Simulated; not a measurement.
BiSe2

Input file:

```
crystal:
  lattice:
    - [4.8667235257, 0.0, 0.0]
    - [-2.4333617628, 4.2147062064, 0.0]
    - [0.0, 0.0, 3.6265661913]
  atoms:
    - { symbol: Bi, position: [0.0, 0.0, 0.5] }
    - { symbol: Se, position: [0.3333333333, 0.6666666667, 0.0] }
    - { symbol: Se, position: [0.6666666667, 0.3333333333, 0.0] }
basis:
  ecutwfc: 420
kpoints:
  mp_grid: { grid: [12, 12, 12] }
hamiltonian:
  xc: pbe
scf:
  occupations: { method: gaussian, width: 0.1 }
output:
  forces: true
  stress: true
  eigenvalues: true
  write_density: true
  write_potential: true
  elf: true
  volumetric_format: npy
relax:
  adjacent_minimum: "off"
  f_tol: 0.01
  max_steps: 80
  cell: { stress_tol: 0.05 }
```

Command:

```sh
dft run input.yaml --threads 1 --pin off --max-ram 2560MiB --backend cpu --events-out ev --progress --plain --runs-dir out
```

Below, planes, directions and counts refer to the conventional cell (a = 4.86 Å, b = 4.86 Å, c = 3.67 Å, α = 90.00°, β = 90.00°, γ = 120.00°).

The fields are those of the relaxed geometry.

Space group P6/mmm; a structure generated by program, which may or may not match a known phase; computed without spin polarisation.

Method: DFT PBE, scalar-relativistic, plane waves, PAW.

In a PAW calculation such maps are meaningful between the atoms, not at the nuclei.

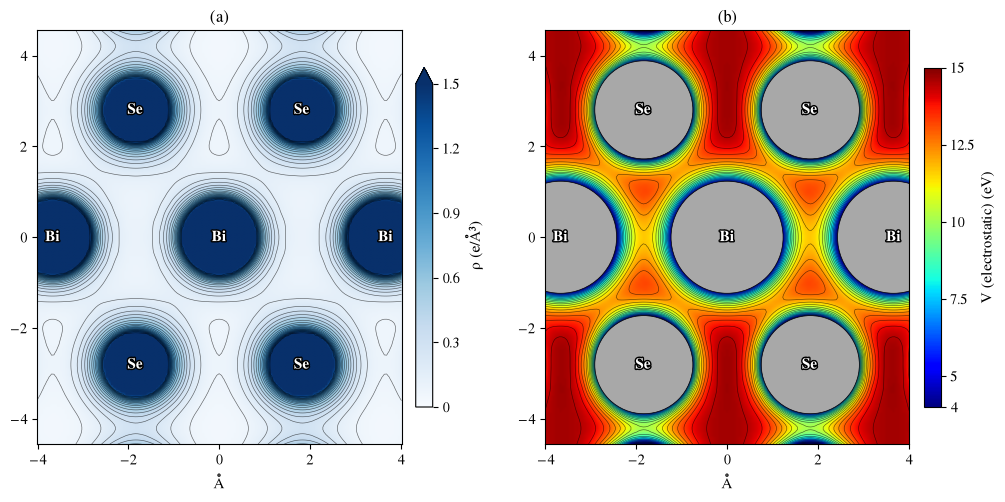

Figure 1. (a) valence pseudo-density; (b) electrostatic potential (local pseudopotential plus Hartree) felt by an electron on the (110) plane of the conventional cell. Grey discs cover the atomic cores in the potential map.

What do the fields say about this system?

- The plane passes through Bi and Se nuclei.
- Bi–Se (3.35 Å): ρ at the midpoint is about 0.14 e/Å³.
- Between the atoms the lowest density in this plane is 0.04 e/Å³.
- Outside the cores the potential energy rises away from the atoms and is highest about 1.9 Å from the nearest atoms; its zero is arbitrary.

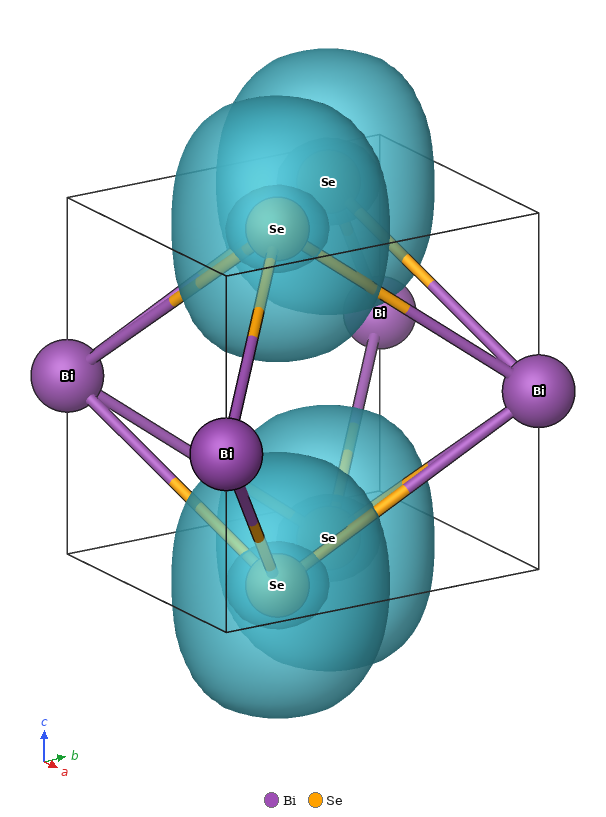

Figure 2. Isosurface of the ELF at 0.6 (cyan), seen slightly off an axis. Only the valence region is drawn (cores and ρ < 0.01 e/Å³ removed). Sticks mark near contacts.

What do the ELF domains correspond to?

The ELF exceeds this value in two regions wrapped around Se (the valence shell of each), counted in one cell of 3 atoms. Regions shared between cells count once. Profiles from the grid: Bi–Se (3.35 Å): the ELF is about 0.20 at the midpoint (no shared electron pair shows on this line).

Metal or insulator at this level of theory?

It has no gap at the Fermi level in this calculation.

Timing: the PBE cell relaxation behind this (3 atoms in its input) took 78 s of wall time on one thread of Intel Xeon at 2.7 GHz, with a peak memory of 0.55 GiB. The host was shared, so the time is rough. The program was a development build.
